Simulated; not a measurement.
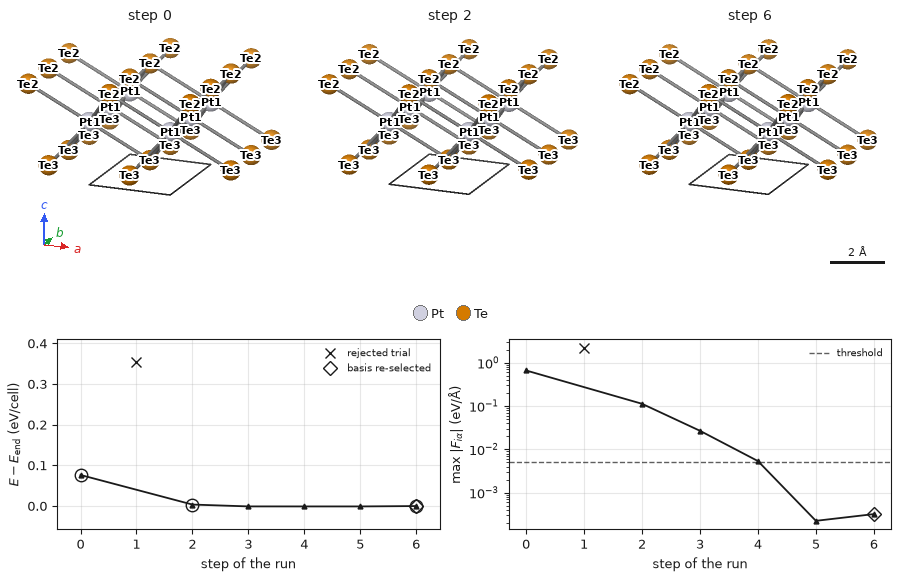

Frames of a relaxation of a slab of composition Te₂Pt, marked on the history of the run. Style: ball-and-stick. Shown: the 1 × 2 repeat of the cell, outlined in the plane, without the vacuum, slightly off an axis.

All numbers below come from DFT, LDA, plane waves, PAW.

Input file:
```yaml
crystal:
  lattice:
    - [4.0267575815, 0.0, 0.0]
    - [-2.0133787907, 3.4872743604, 0.0]
    - [0.0, 0.0, 30.5265875296]
  atoms:
    - { symbol: Pt, position: [0.0, 0.0, 0.2948249617] }
    - { symbol: Te, position: [0.3333333333, 0.6666666667, 0.3402624529] }
    - { symbol: Te, position: [0.6666666667, 0.3333333333, 0.2493874705] }
  periodic: [true, true, false]
kpoints:
  mp_grid: { grid: [6, 6, 1] }
hamiltonian:
  xc: lda
scf:
  occupations: { method: fermi_dirac, width: 0.02 }
relax:
  f_tol: 0.005
  cell: {}
```

> Describe the path.

Over 4 accepted moves (6 points after the start) the energy falls by 76.5 meV per cell of the calculation. Largest force component: 0.67 eV/Å at the start, 0.00032 eV/Å at the end. The line search rejected the trial step at point 1 of the run, counted from 0. The SCF was repeated once at an unchanged geometry on a basis and grid sized afresh for the cell, which shifted the energy by 0.9 meV per cell of the calculation at most. The largest moves, 0.016 Å, are those of Te2 and Te3. Te3 goes along the normal (+c). Pt stays in place. In the plane the drawn cell goes a 4.027 → 3.941 Å (−2.1 %), b 8.054 → 7.883 Å (−2.1 %). Near-neighbour distances that change, for instance: Pt1–Te2 2.707 → 2.657 Å. The run took 22 s on 1 × NVIDIA H100 80GB HBM3 with 2 threads of AMD EPYC 7R13 Processor (Zen 3), on a shared host, peak memory 1.2 GiB. From step 0 to 2: Te atoms move most (0.02 Å), energy −72.8 meV per cell of the calculation. From step 2 to 6: energy −3.7 meV per cell of the calculation.
